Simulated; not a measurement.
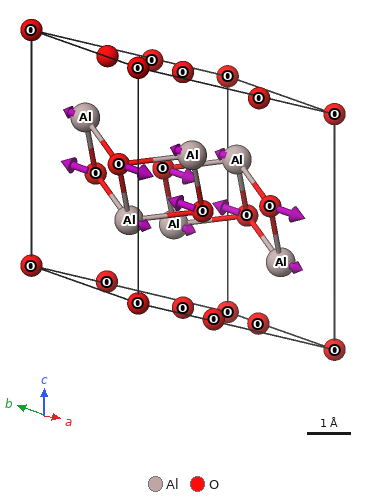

One vibrational mode of solid Al2O5 (a generated structure) at the zone centre. The purple arrows are the displacements of the atoms (eigenvector over the root of the mass), of arbitrary overall length and sign. The picture is a ball-and-stick view of the conventional cell (2 times the calculation's cell), seen from a free direction. Lengths and directions refer to the drawn axes.

Level of theory: DFT PBE, scalar-relativistic, plane waves, PAW. Settings: plane-wave cutoff 420 eV; k-point mesh 10 × 10 × 6; occupations fixed; no spin polarisation.

Frequencies are those without the non-analytic (LO–TO) term.

Give the symmetry, activity and frequency of this mode.

Answer. This is the B_g mode at 812 cm⁻¹, the highest optical level (1 lower level is imaginary, so the structure is unstable), Raman-active by symmetry. All motion is along b; atoms of one kind move against one another, with no net shift of any sublattice; of the bonds it mainly stretches Al–O, some lengthening while others shorten; the kinetic energy is shared as O 75 %, Al 25 %.

Limits of the set-up: without a dispersion correction the spacing of layers or molecules that only dispersion holds together is unreliable.

Cost: the PBE phonon run behind this took 17 min on 4 threads of Intel Xeon at 2.5 GHz (Skylake/Cascade Lake), with a peak memory of 3.5 GiB. The command was `dft run input.yaml --threads 4 --pin off --max-ram 12288MiB --backend cpu --events-out ev --progress --plain --runs-dir out`. The host was shared, so the time is rough. The program was a development build.
